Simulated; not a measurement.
System: Ga, space group P6/mmm (No. 191).

The given structure:
```yaml
crystal:
  lattice:
    - [4.44947, 0.00000, 0.00000]
    - [-2.22474, 3.85336, 0.00000]
    - [0.00000, 0.00000, 2.76520]
  atoms:
    - { symbol: Ga, position: [0.33333, 0.66667, 0.50000] }
    - { symbol: Ga, position: [0.66667, 0.33333, 0.50000] }
```

Calculation: plane-wave DFT, no spin polarisation; energies at scaled volumes of the given cell, shape and fractions fixed, counted from the fit's minimum, third-order Birch-Murnaghan fit. Level: PBE.

| setting | value |
| --- | --- |
| k mesh | 7×7×10 |
| occupations | Fermi–Dirac |
| smearing width | 0.05 eV |
| potentials | built-in PAW |
| wave cutoff | 420 eV |
| density cutoff | 1680 eV |

Predict the energy against volume. The volume takes the values 22.28, 22.76, 23.23, 23.71, 24.18, 24.65, 25.13 Å³/atom.

A third-order Birch–Murnaghan fit gives V0 = 23.78 Å³/atom, B0 = 39.1 GPa and B′ = 5.0. The energy is 13.11 meV/atom at volume 22.28 Å³/atom and 8.31 meV/atom at 25.13 Å³/atom; the lowest computed point is at volume 23.71 Å³/atom (0.02 meV/atom), and no other minimum shows.

```
volume (Å³/atom)  energy (meV/atom)
           22.28              13.11
           22.76               5.90
           23.23               1.62
           23.71               0.02
           24.18               0.80
           24.65               3.62
           25.13               8.31
```

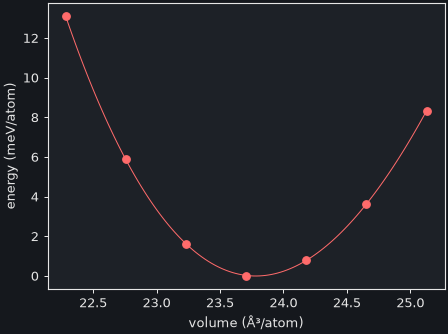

Keep in mind: the atomic fractions, and in a volume scan the shape, are frozen while scaling, which makes layered, chain and framework solids too stiff.

A run of the PBE equation of state behind this (2 atoms in its input) took 10 s of wall time on one thread of Intel Xeon at 2.3 GHz. The host was shared, and the program was a development build.
